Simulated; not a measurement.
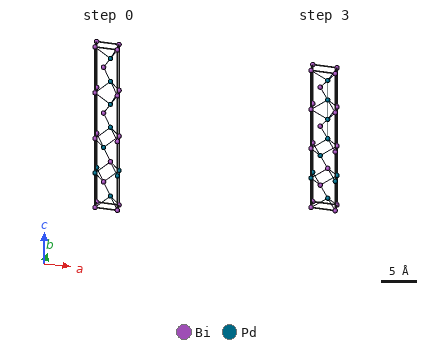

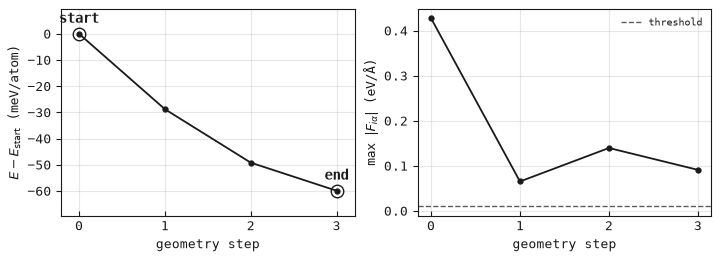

First and last geometry of a relaxation of a crystal of BiPd (a generated structure, set up in P-3m1), with the history of the run. The picture is a ball-and-stick view of the cell of the calculation, seen from a free direction.

Case: stacking ABCABAB.

Computed with an electronic-structure code, DFT PBEsol, scalar-relativistic, plane waves, PAW.

Input
```yaml
crystal:
  lattice:
    - [3.8967235665, 0.0, 0.0]
    - [-1.9483617833, 3.3746616001, 0.0]
    - [0.0, 0.0, 23.7497176903]
  atoms:
    - { symbol: Bi, position: [0.0, 0.0, 0.0] }
    - { symbol: Pd, position: [0.6666666667, 0.3333333333, 0.0714285714] }
    - { symbol: Bi, position: [0.3333333333, 0.6666666667, 0.1428571429] }
    - { symbol: Pd, position: [0.0, 0.0, 0.2142857143] }
    - { symbol: Bi, position: [0.6666666667, 0.3333333333, 0.2857142857] }
    - { symbol: Pd, position: [0.3333333333, 0.6666666667, 0.3571428571] }
    - { symbol: Bi, position: [0.0, 0.0, 0.4285714286] }
    - { symbol: Pd, position: [0.6666666667, 0.3333333333, 0.5] }
    - { symbol: Bi, position: [0.3333333333, 0.6666666667, 0.5714285714] }
    - { symbol: Pd, position: [0.6666666667, 0.3333333333, 0.6428571429] }
    - { symbol: Bi, position: [0.0, 0.0, 0.7142857143] }
    - { symbol: Pd, position: [0.6666666667, 0.3333333333, 0.7857142857] }
    - { symbol: Bi, position: [0.3333333333, 0.6666666667, 0.8571428571] }
    - { symbol: Pd, position: [0.6666666667, 0.3333333333, 0.9285714286] }
basis:
  ecutwfc: 420
kpoints:
  mp_grid: { grid: [12, 12, 2] }
hamiltonian:
  xc: pbesol
scf:
  occupations: { method: gaussian, width: 0.1 }
output:
  forces: true
  stress: true
  eigenvalues: true
  populations: true
relax:
  adjacent_minimum: "off"
  f_tol: 0.01
  max_steps: 45
  cell: { stress_tol: 0.05 }
```

Command:
```bash
dft run input.yaml --threads 1 --pin off --max-ram 2560MiB --backend cpu --events-out ev --progress --plain --runs-dir out
```

Did the run converge, and what did it change?

Answer. The run was cut off at its time limit before it had confirmed the relaxation, so the last structure need not be the relaxed one. The largest moves relative to the cell, 0.060 Å, are those of Pd2 and Pd8. Pd2 goes along −c. By element the largest moves are Pd 0.060 Å, Bi 0.012 Å. The drawn cell changes as follows: a = b 3.897 → 4.214 Å (+8.2 %), c 23.750 → 20.278 Å (−14.6 %); the volume changes by −0.1 %. Among the contacts that change: Pd2–Pd14 3.393 → 2.858 Å, Pd10–Pd12 3.393 → 2.876 Å, Bi7–Pd8 2.818 → 2.857 Å, Bi1–Pd14 2.818 → 2.836 Å. Among the angles between lasting bonds that change: Pd12–Bi13–Pd14 74.0° → 61.2°, Pd14–Bi13–Pd14 87.5° → 96.5°, Bi11–Pd10–Bi11 87.5° → 96.5°. The space group stays P-3m1 (No. 164). The energy falls by 59.9 meV per atom in 3 geometry steps. The largest force component goes from 0.43 to 0.091 eV/Å. Pressure: −0.05 GPa at the start and −0.63 GPa at the end.

The PBEsol cell relaxation behind this (14 atoms in its input) was stopped at its time limit after 7.3 min of wall time on one thread of Intel Xeon Platinum 8488C (Sapphire Rapids), with a peak memory of 1.4 GiB. The host was shared, and the program was a development build.
